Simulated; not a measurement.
# LaO6: band-structure calculation

LaO6 (Pm-3m, 7 atoms in the cell), computed with DFT PBE, scalar-relativistic, plane waves, PAW, no spin polarisation.

The structure was made by a generator, so it may or may not be a known phase. Figures and captions count atoms from 1; the log counts them from 0 in places.

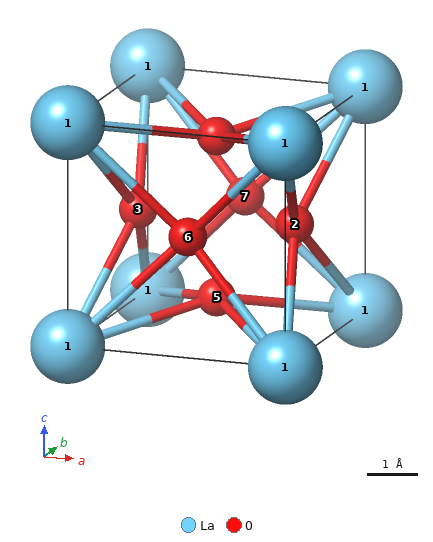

The structure (ball-and-stick view of the cell of the calculation, seen slightly off an axis; atoms are numbered from 1 in the order of the input).

### The input
```yaml
crystal:
  lattice:
    - [4.6930219053, 0.0, 0.0]
    - [0.0, 4.6930219053, 0.0]
    - [0.0, 0.0, 4.6930219053]
  atoms:
    - { symbol: La, position: [0.0, 0.0, 0.0] }
    - { symbol: O, position: [0.8595631389, 0.5, 0.5] }
    - { symbol: O, position: [0.1404368611, 0.5, 0.5] }
    - { symbol: O, position: [0.5, 0.5, 0.8595631389] }
    - { symbol: O, position: [0.5, 0.5, 0.1404368611] }
    - { symbol: O, position: [0.5, 0.1404368611, 0.5] }
    - { symbol: O, position: [0.5, 0.8595631389, 0.5] }
basis:
  ecutwfc: 420
kpoints:
  mp_grid: { grid: [8, 8, 8] }
  band_path:
    path:
      - [[0.0, 0.0, 0.0], [0.0, 0.5, 0.0], [0.5, 0.5, 0.0], [0.0, 0.0, 0.0], [0.5, 0.5, 0.5], [0.0, 0.5, 0.0]]
      - [[0.5, 0.5, 0.5], [0.5, 0.5, 0.0]]
    npoints: 14
hamiltonian:
  xc: pbe
scf:
  occupations: { method: gaussian, width: 0.1 }
  n_extra_bands: 17
output:
  forces: true
  stress: true
  eigenvalues: true
  populations: true
  dos: { projected: true, de: 0.02, nscf_kmesh: { grid: [10, 10, 10] } }
  bader: true
  write_density: true
  write_potential: true
  elf: true
  volumetric_format: npy
```

Machine: 1 thread of Arm Neoverse V1, 24 GiB of memory available, shared host.

Launched with:
```bash
dft run input.yaml --threads 1 --pin off --max-ram 2048MiB --backend cpu --events-out ev --progress --plain --runs-dir out
```

### What the program printed
```
La: projections on atomic orbitals take those of the free atom [Kr 4d10] 4f0 5s2 5p6 5d1 6s2, of charge +0.00 (hamiltonian.pseudopotentials.projection_atoms); the dataset's partial waves leave at most 1.9e-5 of an orbital's norm unspanned inside its sphere
scf.n_extra_bands = 17 over 24 filled bands (N_el = 47.0): the run solves 41 bands
Engine: dft, aarch64-unknown-linux-gnu
Pseudopotentials: kind: paw
Pseudopotential: La, paw, valence charge 11, recommended cutoff 420 eV (normal), La.paw
Pseudopotential: O, paw, valence charge 6, recommended cutoff 420 eV (normal), O.paw
Functional definition: PBE
  parameter kappa = 0.804
  parameter beta = 0.06672455060314922
  exchange = pbe_x(kappa = kappa, mu = beta*pi^2/3)
  correlation = pbe_c(beta = beta)
Crystal: 7 atoms, lattice volume = 103.361 Å³
Basis set: ecut = 420 eV, 2007 PW (Γ), exchange–correlation on 64×64×64 points (8 copies of the dense FFT grid, shifted against one another)
Bands: 41, of which v1, the nominal top of the filled ones, is band 24 counted from 1 (23 counted from 0)
Symmetry: 48 space group operations
Space group: Pm-3m (ITA 221), of the structure as read, at distance tolerance 4.7e-5 Å
k-points: 35 of 512
Non-local potential: La, projectors of the file, l = 0: 3, l = 1: 2, l = 2: 2, l = 3: 3
Non-local potential: O, projectors of the file, l = 0: 2, l = 1: 2, l = 2: 1
PAW form: soft (Blöchl's): semilocal exchange-correlation on the pseudo side does not see the compensation charge
PAW one-centre angular grid: La, 590 points (default); XC on 64 Gauss nodes
PAW one-centre angular grid: O, 110 points (default); XC on 64 Gauss nodes
Initial density: superposition of atomic densities (neutral atoms: chi_scale 0, normalization atom), corrected by the library's trained network
Initial wavefunctions: pseudopotential atomic-orbital guess
Functional: x = pbe(κ = 0.804, μ = 0.2195149727645171), c = pbe(β = 0.06672455060314922)
SCF iter   1: F=—  HF=-9640.762492 eV  |F-HF|=—  |Δ(HF+E_count)|=         —  Δρ=1.86e-1  dr2=5.56e1  ethr=1.77e-3  ⟨swp⟩=6.2  Hψ=6060  notcnv=0
preconditioner: auto → Kerker (q_TF=auto, 2.392 Å⁻¹)  [metal: Δε(μ)=0.001 eV  Ē_g=12.255 eV  σ=0.100 eV  W_gap=0.00  n_scr=26 (ndim 8)  ℏωp=24.5 eV  f_vac=0.005  D(μ)=39.63/eV (n_scr^D=1020)]
SCF iter   2: F=—  HF=-9640.164191 eV  |F-HF|=—  |Δ(HF+E_count)|=   5.98e-1  Δρ=8.01e-2  dr2=1.04e1  ethr=1.77e-3  ⟨swp⟩=2.0  Hψ=1978  notcnv=0  defer=41
SCF iter   3: F=—  HF=-9640.003315 eV  |F-HF|=—  |Δ(HF+E_count)|=   1.61e-1  Δρ=2.59e-2  dr2=1.05e0  ethr=1.77e-3  ⟨swp⟩=1.9  Hψ=1431  notcnv=0  defer=41
SCF iter   4: F=—  HF=-9639.978925 eV  |F-HF|=—  |Δ(HF+E_count)|=   2.44e-2  Δρ=8.84e-3  dr2=1.26e-1  ethr=1.77e-3  ⟨swp⟩=1.2  Hψ=1329  notcnv=0  defer=41
SCF iter   5: F=—  HF=-9639.977326 eV  |F-HF|=—  |Δ(HF+E_count)|=   1.60e-3  Δρ=3.05e-3  dr2=1.31e-2  ethr=2.67e-4  ⟨swp⟩=1.7  Hψ=1366  notcnv=0  defer=115
SCF iter   6: F=—  HF=-9639.977489 eV  |F-HF|=—  |Δ(HF+E_count)|=   1.63e-4  Δρ=1.10e-3  dr2=1.43e-3  ethr=2.79e-5  ⟨swp⟩=2.0  Hψ=2299  notcnv=0  defer=115
SCF iter   7: F=—  HF=-9639.977574 eV  |F-HF|=—  |Δ(HF+E_count)|=   8.47e-5  Δρ=1.55e-4  dr2=1.84e-5  ethr=3.03e-6  ⟨swp⟩=1.7  Hψ=1382  notcnv=0  defer=115
SCF iter   8: F=—  HF=-9639.977300 eV  |F-HF|=—  |Δ(HF+E_count)|=   2.74e-4  Δρ=7.19e-5  dr2=9.36e-6  ethr=3.91e-8  ⟨swp⟩=2.1  Hψ=2186  notcnv=0  defer=104
SCF iter   9: F=—  HF=-9639.977300 eV  |F-HF|=—  |Δ(HF+E_count)|=   6.98e-7  Δρ=6.30e-5  dr2=7.39e-6  ethr=1.99e-8  ⟨swp⟩=1.1  Hψ=1326  notcnv=0  defer=104
SCF iter  10: F=—  HF=-9639.977300 eV  |F-HF|=—  |Δ(HF+E_count)|=   6.56e-9  Δρ=4.69e-5  dr2=3.66e-6  ethr=1.57e-8  ⟨swp⟩=1.1  Hψ=1324  notcnv=0  defer=104
SCF iter  11: F=—  HF=-9639.977300 eV  |F-HF|=—  |Δ(HF+E_count)|=   1.45e-7  Δρ=1.20e-5  dr2=2.35e-7  ethr=7.78e-9  ⟨swp⟩=1.0  Hψ=1321  notcnv=0  defer=104
SCF iter  12: F=-9639.977300 eV  HF=-9639.977300 eV  |F-HF|=5.66e-10  |Δ(HF+E_count)|=   6.12e-9  Δρ=1.00e-6  dr2=1.36e-9  ethr=2.13e-10  ⟨swp⟩=12.0  Hψ=7457  notcnv=0
SCF 1 converged in 12 iterations: F = -9639.977300 eV  dr2 = 1.36e-9
  greatest PAW one-centre occupation: 0.966 electrons in one spin orbital (limit 2), on the La atom at site 0 (counted from 0), in its partial waves of l = 0
```

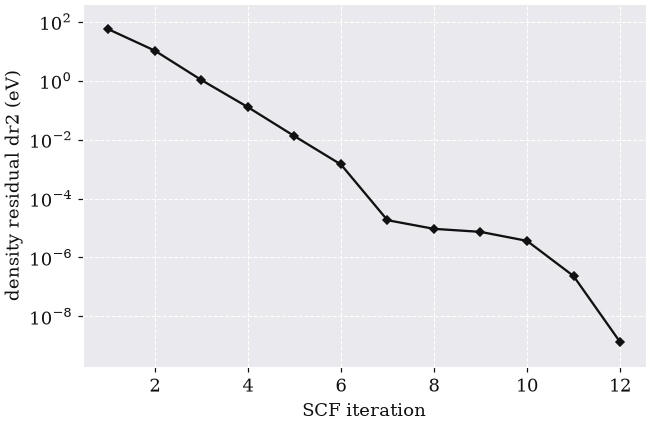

Convergence of the self-consistent field: density residual dr2 against the SCF iteration. The residual falls at every step.

```
NSCF: frozen V_eff on 86 k-points
NSCF: frozen V_eff on 56 k-points
SCF converged after 12 iterations
Free energy (F): -9639.977300 eV
Harris-Foulkes:  -9639.977300 eV  (|F-HF|=5.66e-10)
Internal energy: -9639.942938 eV  (E = F + TS)
E sigma→0 (E₀):  -9639.960119 eV
Entropy (-TS):   -0.034362 eV (-4.909 meV/atom)
Fermi energy:    7.279578 eV
--- Per-component energies (eV) ---
  E_band       = -198.027190
  E_kinetic    = 1216.543718
  E_local      = -2919.433718  (includes V_loc(G=0)·N_el)
  E_nonlocal   = 396.369697
  E_hartree    = 1041.362522
  E_xc         = -570.270392
  E_vxc        = -696.590325  (∫ρ·V_xc dr)
  E_paw        = -6364.787729  (= ΣΔE_a)
  E_vpaw       = -277.654906  (= ΣTr[D̂ρ^β])
  E_aug_tail   = 0.013508  (compensation charges beyond the density's cutoff)
  E_ewald      = -2439.740545
  E_smearing   = -0.034362  (= −TS)
  E_closure    = -0.000000  (closes the sum)
  Σ components = -9639.977300   (vs F -9639.977300, Δ=0.00e0)
--- Forces (eV/Å), atoms counted from 1 ---
  atom   1  La    -0.00000000     0.00000000    -0.00000000
  atom   2  O      0.00977364    -0.00000000     0.00000000
  atom   3  O     -0.00977364     0.00000000     0.00000000
  atom   4  O      0.00000000     0.00000000     0.00977364
  atom   5  O      0.00000000     0.00000000    -0.00977364
  atom   6  O     -0.00000000    -0.00977364     0.00000000
  atom   7  O      0.00000000     0.00977364     0.00000000
  max |Σ_I F_I| component: 6.94e-18 eV/Å
--- Stress (GPa, compression-positive) ---
        0.039500       0.000000       0.000000
        0.000000       0.039500       0.000000
        0.000000       0.000000       0.039500
  P = ⅓ Tr σ = 0.0395 GPa (0.395 kbar)
--- Band table (eV; the first three rows and the last of 35) ---
  k-point 0: bands = ["-27.6899", "-17.5177", "-16.9557", "-16.9557", "-11.3046", "-11.3046", "-11.3046", "-7.3319", "-7.3319", "-7.3319", "-2.0153", "0.9209", "0.9209", "0.9209", "1.2823", "1.2823", "1.2823", "2.0180", "2.0180", "5.0905", "5.0905", "5.0905", "7.1666", "7.1666", "7.5495", "7.5863", "7.5863", "7.5863", "7.6122", "7.6122", "7.6122", "7.8330", "8.1970", "8.1970", "8.1970", "8.9564", "8.9564", "8.9564", "14.7845", "14.7845", "14.7845"]
  k-point 1: bands = ["-27.6894", "-17.5016", "-16.9758", "-16.9554", "-11.3065", "-11.3026", "-11.3026", "-7.3536", "-7.3310", "-7.3310", "-1.8990", "0.7817", "0.9050", "0.9050", "1.2262", "1.2262", "1.2504", "2.0149", "2.0199", "5.1030", "5.2403", "5.2403", "7.2453", "7.2570", "7.5588", "7.5842", "7.5842", "7.6078", "7.6095", "7.6095", "7.6185", "8.0433", "8.0974", "8.0974", "8.1967", "8.9123", "8.9916", "8.9916", "14.7471", "14.8001", "14.8001"]
  k-point 2: bands = ["-27.6881", "-17.4568", "-17.0303", "-16.9546", "-11.3112", "-11.2977", "-11.2977", "-7.4039", "-7.3288", "-7.3288", "-1.5769", "0.4286", "0.8654", "0.8654", "1.1018", "1.1018", "1.1762", "1.9845", "2.0244", "5.1337", "5.6370", "5.6370", "7.4002", "7.4175", "7.5612", "7.5612", "7.5844", "7.6036", "7.6036", "7.6537", "7.7133", "7.8306", "7.8306", "8.1971", "8.6946", "8.8030", "9.0771", "9.0771", "14.4887", "14.8378", "14.8378"]
  k-point 34: bands = ["-27.6799", "-17.1372", "-17.1372", "-17.1372", "-11.3609", "-11.3609", "-11.3609", "-9.0473", "-6.3188", "-6.3188", "-0.0526", "-0.0526", "-0.0526", "0.2852", "0.2852", "0.2852", "2.1022", "2.1022", "2.1022", "6.2821", "6.2821", "6.2821", "7.1077", "7.1077", "7.1077", "7.5072", "7.5072", "7.5072", "7.5472", "7.6231", "7.6231", "7.6231", "8.8080", "8.8080", "8.8080", "9.2198", "9.2198", "11.2673", "12.0267", "13.9124", "13.9124"]
--- Löwdin populations: 7 sites ---
  site symbol       q [e]
     0     La      9.5021
     1      O      6.2122
     2      O      6.2122
     3      O      6.2122
     4      O      6.2122
     5      O      6.2122
     6      O      6.2122
  spilling = 0.004781 (of n_electrons = 47.000000)
--- Bader charges: 7 sites ---
  site symbol  charge [e]  shift [e]
     0     La      2.0700     0.0000
     1      O     -0.3450     0.0000
     2      O     -0.3450     0.0000
     3      O     -0.3450     0.0000
     4      O     -0.3450     0.0000
     5      O     -0.3450     0.0000
     6      O     -0.3450     0.0000
  estimated error of the sums over rays = 1.4e-4 e
```

### File bader_charges.tsv
```
# site	symbol	x_ang	y_ang	z_ang	partial_charge_e	electrons	volume_ang3	relative_density_drop	shared_charge_e	partial_wave_shift_e
# quadrature_error_electrons = 1.4e-4
0	La	0.0000	0.0000	0.0000	2.06998	54.93002	28.77	-	2.06998	0.00000
1	O	4.0339	2.3465	2.3465	-0.34500	8.34500	12.43	-	-0.34500	0.00000
2	O	0.6591	2.3465	2.3465	-0.34500	8.34500	12.43	-	-0.34500	0.00000
3	O	2.3465	2.3465	4.0339	-0.34500	8.34500	12.43	-	-0.34500	0.00000
4	O	2.3465	2.3465	0.6591	-0.34500	8.34500	12.43	-	-0.34500	0.00000
5	O	2.3465	0.6591	2.3465	-0.34500	8.34500	12.43	-	-0.34500	0.00000
6	O	2.3465	4.0339	2.3465	-0.34500	8.34500	12.43	-	-0.34500	0.00000
```

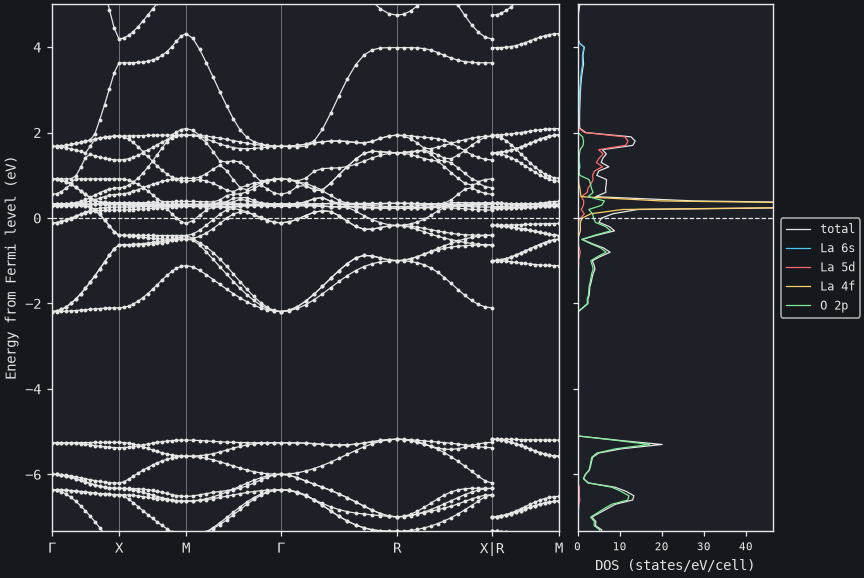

Band structure along Γ–X–M–Γ–R–X|R–M and density of states (projected on Löwdin-orthogonalised atomic shells), with energies from the Fermi level. Bands cross the Fermi level: a metal at this level of theory.

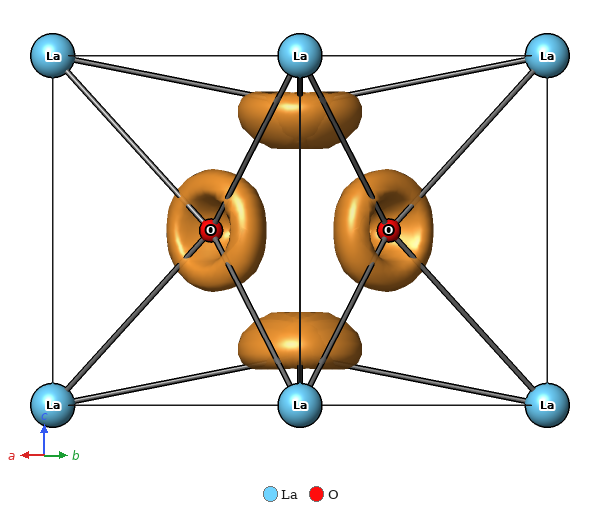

Isosurface of the ELF at 0.8 (orange), seen along [110]. Core shells and regions of very low density are left out. Sticks mark near contacts. The outline is the cell set on symmetry axes. Along the contacts the grid gives the following. O–O (1.32 Å): the ELF peaks at about 0.75 between the atoms, which marks localised, shared-pair bonding. La–O (3.38 Å): the ELF is about 0 at the midpoint (a polar contact without a shared pair, in a metal). In a PAW calculation such maps are meaningful between the atoms, not at the nuclei.

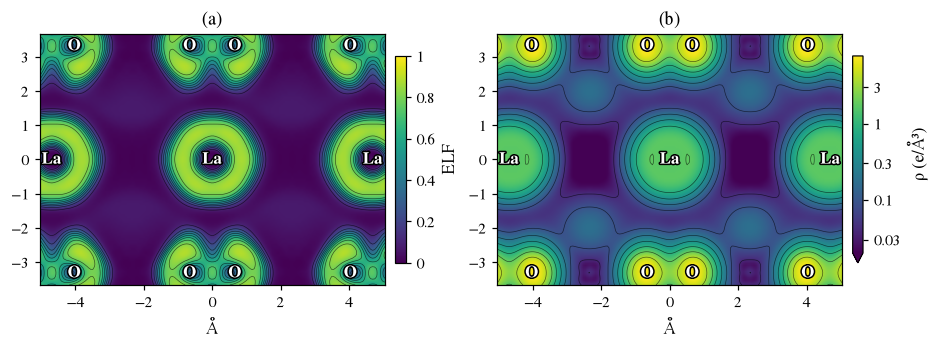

(a) ELF; (b) valence electron density on the (101) plane of the conventional cell. The plane passes through La and O nuclei. O–O (1.32 Å): the density is about 2.7 e/Å³ at the midpoint; the ELF peaks at about 0.75 between the atoms, as expected for localised, shared-pair bonding. La–O (3.38 Å): ρ at the midpoint is about 0.05 e/Å³; the ELF is about 0 at the midpoint; a polar contact without a shared pair, in a metal. Away from the nuclei the density in this plane falls to 0.01 e/Å³ at its lowest. The strong features right at La lie inside the PAW spheres (semicore, d or f shells) and say nothing about bonding.

### Key numbers

```json
{"quantity": "outcome", "value": "converged"}
{"quantity": "space group (tolerance 0.01 Å)", "value": "Pm-3m (221)"}
{"quantity": "electrons treated", "value": "47"}
{"quantity": "free energy", "value": "−9639.9773 eV"}
{"quantity": "Fermi energy", "value": "7.280 eV"}
{"quantity": "gap on the k-point mesh", "value": "none (metallic)"}
{"quantity": "pressure", "value": "0.04 GPa"}
{"quantity": "largest force (length of the vector)", "value": "0.010 eV/Å"}
{"quantity": "wall time", "value": "57 s"}
{"quantity": "peak memory", "value": "0.47 GiB"}
```

### Notes

The cell holds an odd number of electrons but the run has no spin polarisation.
